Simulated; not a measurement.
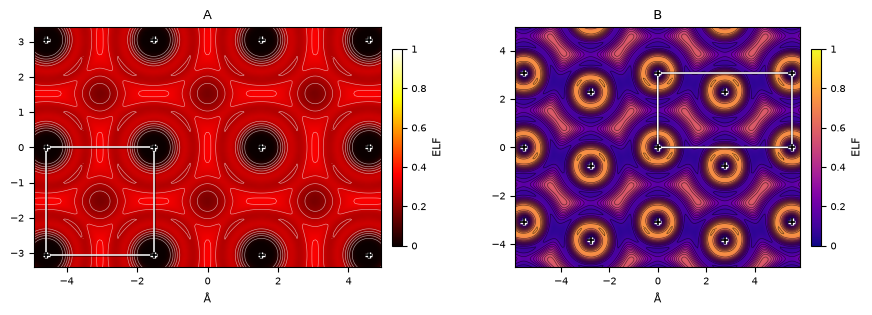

The ELF of 2 systems, each on a plane through atoms (crosses mark nuclei in the plane).

Method: DFT, PBEsol, plane waves (420 eV) with PAW, scalar-relativistic.

System 1: In, the (010) plane of the conventional cell. Space group Pm-3m; set up as In, simple cubic; a generated structure, not necessarily the stable one; changed on purpose from its base cell (volume × 1.04); computed without spin polarisation.

System 2: Sc, the (010) plane of the conventional cell. Space group I4₁/amd; set up as Sc, beta-Sn type; a generated structure, not necessarily the stable one; a base cell at its own volume.

```yaml
crystal:
  lattice:
    - [5.54531, -0.00014, -0.00050]
    - [-0.00014, 5.54531, -0.00050]
    - [-0.00028, -0.00028, 3.07254]
  atoms:
    - { symbol: Sc, position: [0.00000, 0.99999, 0.00000] }
    - { symbol: Sc, position: [0.50000, 0.49999, 0.50000] }
    - { symbol: Sc, position: [0.99999, 0.50000, 0.25000] }
    - { symbol: Sc, position: [0.49999, 0.00000, 0.75000] }
```

**Match each panel to its system.**

Panel A is system 1, In: the plane holds In. In–In (3.05 Å): the ELF is about 0.35 at the midpoint; no shared electron pair shows on this line. Panel B is system 2, Sc: the plane holds Sc. Sc–Sc (2.88 Å): the ELF is about 0.05 at the midpoint (no localised pair shows between them).

Run times: of two timed runs behind this (PBEsol equation of state), the shorter took 1.2 s of wall time and the longer 7.3 s, on 2 threads of Arm Neoverse V2 or Intel Xeon Platinum 8375C (Ice Lake). The hosts were shared, and the program was a development build.
